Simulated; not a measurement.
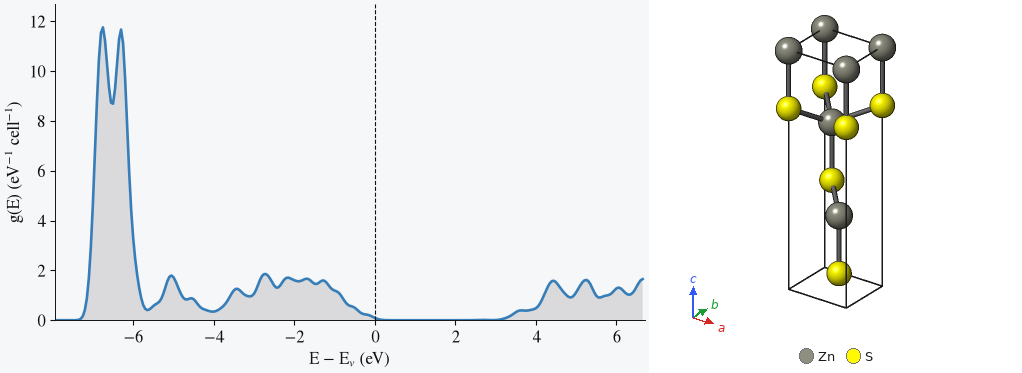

Describe the figure.

Density of states of ZnS, space group R3m, 2 atoms in the cell, zincblende type, epitaxial (111) strain −4.0%, beside the structure. Computed with an electronic-structure code: DFT, r2SCAN, plane waves, PAW, no spin polarisation, 8×8×8 k mesh. Energies are counted from the top of the valence band. The curve is built from the levels of the k mesh with Gaussians 0.3 eV wide, which also blur the band edges.

There is a gap; over the k points computed it is 2.67 eV (direct among those points). The upper group of valence states starts about 7.0 eV under the valence-band top, with a gap beneath it; it holds about 16 electrons a cell. Within the window shown, the tallest peak of the filled states lies 6.7 eV under the valence-band top, at about 12 states per eV and cell.

Timing: the r2SCAN single point behind this (2 atoms in its input) took 5.6 s on 4 threads of Intel Xeon at 2.5 GHz (Skylake/Cascade Lake). The host was shared, so the time is rough. The program was a development build.
